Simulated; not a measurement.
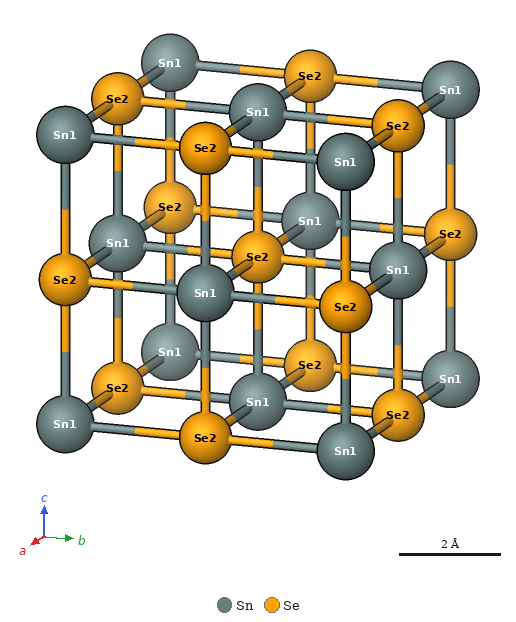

The structure (ball-and-stick view of the cell 4 times as large as that of the calculation, set on its symmetry axes, seen slightly off an axis; atoms are numbered from 1 in the order of the input). Near neighbours in the crystal (not all of them lie inside the picture): Sn has 6 Se at 2.97 Å; Se has 6 Sn at 2.97 Å.

Band-structure calculation, with input and output: SnSe (part 1 of 2)

- system: SnSe (Fm-3m, 2 atoms in the cell)
- method: DFT, HSE06, plane waves, PAW, no spin polarisation (unnamed code)

The structure was built on a prototype by a generator. The geometry comes from this level: r2SCAN (a point of a series of strains). It belongs to a series of runs on one base structure; here: hydrostatic strain -1.0%. Figures and captions count atoms from 1; the log counts them from 0 in places.

## Input
```yaml
crystal:
  lattice:
    - [0.0, 2.9720920222, 2.9720920222]
    - [2.9720920222, 0.0, 2.9720920222]
    - [2.9720920222, 2.9720920222, 0.0]
  atoms:
    - { symbol: Sn, position: [0.0, 0.0, 0.0] }
    - { symbol: Se, position: [0.5, 0.5, 0.5] }
kpoints:
  mp_grid: { grid: [6, 6, 6] }
  band_path:
    path:
      - [0.0, 0.0, 0.0]
      - [0.5, 0.0, 0.5]
      - [0.625, 0.25, 0.625]
      - [0.375, 0.375, 0.75]
      - [0.5, 0.5, 0.5]
      - [0.5, 0.25, 0.75]
      - [0.5, 0.475, 0.525]
      - [-0.0625, -0.044108, 0.480713]
    npoints: 1
hamiltonian:
  xc: hse06
scf:
  occupations: { method: fermi_dirac, width: 0.02 }
  n_extra_bands: 4
output:
  forces: true
  stress: true
  eigenvalues: true
  write_density: true
  write_potential: true
  elf: true
  volumetric_format: npy
```

Hardware: 1 × NVIDIA H100 80GB HBM3, 2 threads of AMD EPYC (Zen 3), 264 GiB of memory available, shared host.

## The program's output
```
Warning: output.stress: scf.convergence.dr2_threshold = 1e-7 eV (the SCF's general default) is looser than the 2e-10 eV advised for a printed stress (1e-10 eV for each atom of the cell: 2). What an SCF threshold leaves in a stress goes as its square root, and in the free energy as the threshold itself, and one threshold admits the most on a small cell: of the crystals measured, under no hybrid functional and no lock of the moments, on runs that ended without the residual-converged pass, on stresses that held no estimate of that error, the worst erred by over 100 MPa in a component at 1e-7 eV an atom and by under 5 at 1e-10. Set scf.convergence.dr2_threshold to 2e-10 eV or tighter. The threshold is an SCF's pass mark: one that does not reach it within its budget of iterations ends unconverged, or closes short of it on a stop that the run arms, and scf.convergence.dr2_threshold's page says what that costs each kind of run
Warning: output.stress: scf.exx.energy_threshold = 1e-6 eV is looser than the 2e-8 eV advised for a stress under a hybrid functional (1e-8 eV for each atom of the cell: 2). Every SCF of the exchange loop can meet its threshold on dr2 while the loop round them stops early: no threshold on dr2 bounds what that leaves in the stress. Set scf.exx.energy_threshold to 2e-8 eV or tighter. The threshold is the loop's pass mark: a loop that does not reach it within its budget of cycles ends unconverged, and scf.exx.energy_threshold's page has the law
scf.n_extra_bands = 4 over 15 filled bands (N_el = 30.0): the run solves 19 bands
Engine: dft, x86_64-unknown-linux-gnu
Pseudopotentials: kind: paw
Pseudopotential: Sn, paw, valence charge 14, recommended cutoff 420 eV (normal), Sn.paw
Pseudopotential: Se, paw, valence charge 16, recommended cutoff 420 eV (normal), Se.paw
Functional definition: HSE06
  parameter a = 0.25
  parameter omega = 0.11/bohr
  exchange = pbe_x - a*pbe_x_sr(omega) + a*exact_x_sr(omega)
  correlation = pbe_c
Crystal: 2 atoms, lattice volume = 52.507 Å³
Basis set: ecut = 420 eV, 965 PW (Γ), exchange–correlation on 60×60×60 points (8 copies of the dense FFT grid, shifted against one another)
Bands: 19, of which v1, the nominal top of the filled ones, is band 15 counted from 1 (14 counted from 0)
Symmetry: 48 space group operations
Space group: Fm-3m (ITA 225), of the structure as read, at distance tolerance 3.7e-5 Å
k-points: 16 of 216
Non-local potential: Sn, projectors of the file, l = 0: 2, l = 1: 2, l = 2: 2, l = 3: 2
Non-local potential: Se, projectors of the file, l = 0: 2, l = 1: 2, l = 2: 3, l = 3: 1
PAW form: soft (Blöchl's): semilocal exchange-correlation on the pseudo side does not see the compensation charge
PAW frozen core: Sn, regenerated for the run's functional, and the local potential with it (the file was generated under x = pbe(κ = 0.804, μ = 0.2195149727645171), c = pbe(β = 0.06672455060314922))
PAW frozen core: Se, regenerated for the run's functional, and the local potential with it (the file was generated under x = pbe(κ = 0.804, μ = 0.2195149727645171), c = pbe(β = 0.06672455060314922))
PAW one-centre angular grid: Sn, 590 points (default); XC on 64 Gauss nodes
PAW one-centre angular grid: Se, 590 points (default); XC on 64 Gauss nodes
Initial density: superposition of atomic densities (neutral atoms: chi_scale 0, normalization atom), corrected by the library's trained network
Initial wavefunctions: pseudopotential atomic-orbital guess
Functional: x = pbe(κ = 0.804, μ = 0.2195149727645171), c = pbe(β = 0.06672455060314922), warm-up for x = pbe(κ = 0.804, μ = 0.2195149727645171) + 0.25 (exact − pbe) at short range (hse, ω = 0.20786987370883472 Å⁻¹), c = pbe(β = 0.06672455060314922); HSE06 as pw.x's `hse` composes it (authors' and Libxc's form: `xc: wpbeh`)
SCF iter   1: F=—  HF=-11494.157222 eV  |F-HF|=—  |Δ(HF+E_count)|=         —  Δρ=1.07e-3  dr2=8.27e-4  ethr=1.77e-3  ⟨swp⟩=7.8  Hψ=1193  notcnv=0
preconditioner: auto → none  [insulator: Δε(μ)=0.756 eV  Ē_g=17.553 eV  σ=0.020 eV  W_gap=1.00  n_scr=14 (ndim 8)  ℏωp=22.9 eV  f_vac=0.011  D(μ)=0.00/eV (n_scr^D=0)]
SCF iter   2: F=—  HF=-11494.157606 eV  |F-HF|=—  |Δ(HF+E_count)|=   3.84e-4  Δρ=4.49e-4  dr2=1.12e-4  ethr=2.76e-6  ⟨swp⟩=4.8  Hψ=1113  notcnv=0  defer=2
SCF iter   3: F=-11494.157619 eV  HF=-11494.157598 eV  |F-HF|=2.11e-5  |Δ(HF+E_count)|=   8.13e-6  Δρ=2.33e-4  dr2=1.24e-5  ethr=3.75e-7  ⟨swp⟩=3.8  Hψ=625  notcnv=0
SCF 1 stopped early in 3 iterations: F = -11494.157619 eV  dr2 = 1.24e-5
  greatest PAW one-centre occupation: 1.000 electrons in one spin orbital (limit 2), on the Se atom at site 1 (counted from 0), in its partial waves of l = 2
Initial density: handed on by an earlier stage of this run
Initial wavefunctions: those handed on with the density
Functional: x = pbe(κ = 0.804, μ = 0.2195149727645171) + 0.25 (exact − pbe) at short range (hse, ω = 0.20786987370883472 Å⁻¹), c = pbe(β = 0.06672455060314922); HSE06 as pw.x's `hse` composes it (authors' and Libxc's form: `xc: wpbeh`)
Exchange kernel: α = 0.2500, screened, ω = 0.2079 Å⁻¹, Wigner–Seitz truncation, v(0) = 1046.7924 eV·Å³, q-mesh 6×6×6, nearest image of the exchange supercell L = 25.22 Å, pair-density grid 15×15×15, without the augmentation charges, whose exchange is taken in its separable form by FFT convolution over the k-point mesh (sized by the pseudopotential files, 24×24×24 at the most), smooth part of the exact exchange by density-matrix convolution in up to 3.94 GiB of GPU memory as planned if the GPU has room (build and FFT work areas not counted)
Frozen-core exchange: fock
SCF iter   1: F=—  HF=-11499.655744 eV  |F-HF|=—  |Δ(HF+E_count)|=         —  Δρ=4.76e-3  dr2=1.21e-2  ethr=4.13e-7  ⟨swp⟩=6.2  Hψ=1465  notcnv=0
preconditioner: auto → none  [insulator: Δε(μ)=0.620 eV  Ē_g=10.847 eV  σ=0.020 eV  W_gap=1.00  n_scr=14 (ndim 8)  ℏωp=16.2 eV  f_vac=0.009  D(μ)=0.00/eV (n_scr^D=0)]
SCF iter   2: F=—  HF=-11499.647918 eV  |F-HF|=—  |Δ(HF+E_count)|=   7.83e-3  Δρ=2.32e-3  dr2=2.83e-3  ethr=4.13e-7  ⟨swp⟩=4.4  Hψ=1122  notcnv=0
SCF iter   3: F=—  HF=-11499.647426 eV  |F-HF|=—  |Δ(HF+E_count)|=   4.91e-4  Δρ=7.56e-4  dr2=8.49e-4  ethr=4.13e-7  ⟨swp⟩=4.0  Hψ=880  notcnv=0
SCF iter   4: F=—  HF=-11499.653140 eV  |F-HF|=—  |Δ(HF+E_count)|=   5.71e-3  Δρ=6.72e-4  dr2=2.25e-4  ethr=4.13e-7  ⟨swp⟩=4.1  Hψ=1196  notcnv=0
iter 5 solved again at ethr=6.59e-9 eV; its pass at ethr=4.13e-7 eV (dr2=1.98e-6 eV) is discarded
SCF iter   5: F=—  HF=-11499.653054 eV  |F-HF|=—  |Δ(HF+E_count)|=   8.63e-5  Δρ=8.59e-5  dr2=1.05e-5  ethr=6.59e-9  ⟨swp⟩=3.8  Hψ=1389  notcnv=0
SCF iter   6: F=-11499.653119 eV  HF=-11499.653121 eV  |F-HF|=1.13e-6  |Δ(HF+E_count)|=   6.65e-5  Δρ=6.77e-5  dr2=2.50e-6  ethr=6.59e-9  ⟨swp⟩=4.1  Hψ=1021  notcnv=0
SCF 2 stopped early in 6 iterations: F = -11499.653119 eV  dr2 = 2.50e-6
hybrid outer 1: dexx = +6.344e-3 eV, tail = 7.85e-5 eV
Exchange kernel: α = 0.2500, screened, ω = 0.2079 Å⁻¹, Wigner–Seitz truncation, v(0) = 1046.7924 eV·Å³, q-mesh 6×6×6, nearest image of the exchange supercell L = 25.22 Å, pair-density grid 15×15×15, without the augmentation charges, whose exchange is taken in its separable form by FFT convolution over the k-point mesh (sized by the pseudopotential files, 24×24×24 at the most), smooth part of the exact exchange by density-matrix convolution in up to 3.94 GiB of GPU memory as planned if the GPU has room (build and FFT work areas not counted)
Frozen-core exchange: fock
SCF iter   1: F=—  HF=-11499.653059 eV  |F-HF|=—  |Δ(HF+E_count)|=         —  Δρ=4.21e-5  dr2=4.82e-7  ethr=1.31e-6  ⟨swp⟩=2.8  Hψ=621  notcnv=0
preconditioner: auto → none  [insulator: Δε(μ)=0.602 eV  Ē_g=10.829 eV  σ=0.020 eV  W_gap=1.00  n_scr=14 (ndim 8)  ℏωp=16.2 eV  f_vac=0.009  D(μ)=0.00/eV (n_scr^D=0)]
SCF iter   2: F=—  HF=-11499.653061 eV  |F-HF|=—  |Δ(HF+E_count)|=   1.62e-6  Δρ=2.37e-5  dr2=2.32e-7  ethr=1.26e-9  ⟨swp⟩=4.2  Hψ=1119  notcnv=0
SCF iter   3: F=—  HF=-11499.653061 eV  |F-HF|=—  |Δ(HF+E_count)|=   3.30e-9  Δρ=1.16e-5  dr2=1.37e-7  ethr=4.25e-10  ⟨swp⟩=2.0  Hψ=544  notcnv=0
SCF iter   4: F=—  HF=-11499.653061 eV  |F-HF|=—  |Δ(HF+E_count)|=   5.82e-7  Δρ=8.10e-6  dr2=5.03e-8  ethr=8.99e-11  ⟨swp⟩=4.1  Hψ=1069  notcnv=0
SCF iter   5: F=-11499.653061 eV  HF=-11499.653061 eV  |F-HF|=8.89e-10  |Δ(HF+E_count)|=   1.59e-8  Δρ=9.24e-7  dr2=1.36e-9  ethr=8.99e-11  ⟨swp⟩=3.0  Hψ=604  notcnv=0
SCF 3 converged in 5 iterations: F = -11499.653061 eV  dr2 = 1.36e-9
  Residual-converged pass: ⟨swp⟩=2.9  Hψ=620  notcnv=0  max |occ|·‖R‖ = 2.3e-6 eV (tolerance 2.4e-6 eV)  dr2=1.35e-9  dr2_onsite=1.48e-9  max |Δocc| = 1.4e-15
```

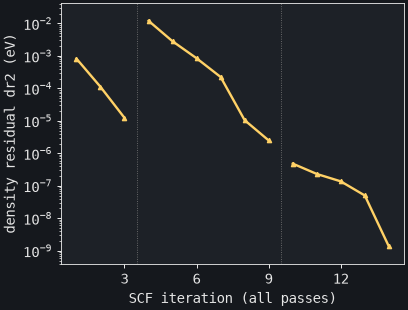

Convergence of the self-consistent field: density residual dr2 against the SCF iteration. The run starts with a semilocal functional; after that each stretch between dotted lines is one SCF of the hybrid functional between two exact rebuilds of the exchange operator by the outer loop. Early passes are stopped at a loose threshold. The passes take 3, 6 and 5 iterations.

```
hybrid outer 2: dexx = +5.464e-7 eV, tail = 2.10e-8 eV, Δε = 3.60e-3 eV (about 1.22e-4 eV left of the loop's levels)
NSCF: frozen V_eff on 8 k-points
hybrid SCF converged: 2 outer / 11 inner (+3 warm-up), last move |dexx| = 5.46e-7 eV, tail = 2.10e-8 eV
Stability not checked: this state was not tested for a lower state beside it, because the functional holds exact exchange (a hybrid, or Hartree-Fock), whose exchange loop this test does not read (fock_operator; see scf.lower_state_search)
Free energy (F): -11499.653061 eV
Frozen-core exchange: fock
Harris-Foulkes:  -11499.653061 eV  (|F-HF|=8.89e-10)
Internal energy: -11499.653061 eV  (E = F + TS)
E sigma→0 (E₀):  -11499.653061 eV
Fermi energy:    10.011640 eV
--- Per-component energies (eV) ---
  E_band       = -537.316783
  E_kinetic    = 302.512890
  E_local      = -3259.139003  (includes V_loc(G=0)·N_el)
  E_nonlocal   = -630.078755
  E_hartree    = 1725.395288
  E_xc         = -385.163467
  E_vxc        = -156.442209  (∫ρ·V_xc dr)
  E_exx        = -104.339560  (= α·E_x^exact, valence–valence)
  E_paw        = -6046.582149  (= ΣΔE_a)
  E_vpaw       = -36.282277  (= ΣTr[D̂ρ^β])
  E_aug_tail   = -0.000567  (compensation charges beyond the density's cutoff)
  E_ewald      = -3101.445632
  E_core_change = -0.812107  (= ΣΔE_core)
  E_smearing   = -0.000000  (= −TS)
  E_closure    = 0.000001  (closes the sum)
  Σ components = -11499.653061   (vs F -11499.653061, Δ=-1.82e-12)
--- Forces (eV/Å), atoms counted from 1 ---
  atom   1  Sn     0.00000000    -0.00000000    -0.00000000
  atom   2  Se     0.00000000     0.00000000     0.00000000
  max |Σ_I F_I| component: 3.79e-29 eV/Å
--- Stress (GPa, compression-positive) ---
        1.502407       0.000000       0.000000
        0.000000       1.502407       0.000000
       -0.000000       0.000000       1.502407
  P = ⅓ Tr σ = 1.5024 GPa (15.024 kbar)
--- Band table (eV; the first three rows and the last of 16) ---
  k-point 0: bands = ["-42.3573", "-42.3573", "-42.3530", "-42.3530", "-42.3530", "-14.4328", "-14.4328", "-14.4226", "-14.4226", "-14.4226", "-6.2448", "4.1850", "6.7480", "6.7480", "6.7480", "14.6285", "14.6285", "14.6285", "15.8251"]
```

Run time: the HSE06 single point behind this (2 atoms in its input) took 31 s on one NVIDIA H100 GPU, with 2 threads of AMD EPYC 7R13 (Zen 3). The machine was shared with other jobs. The unnamed code was a development build.
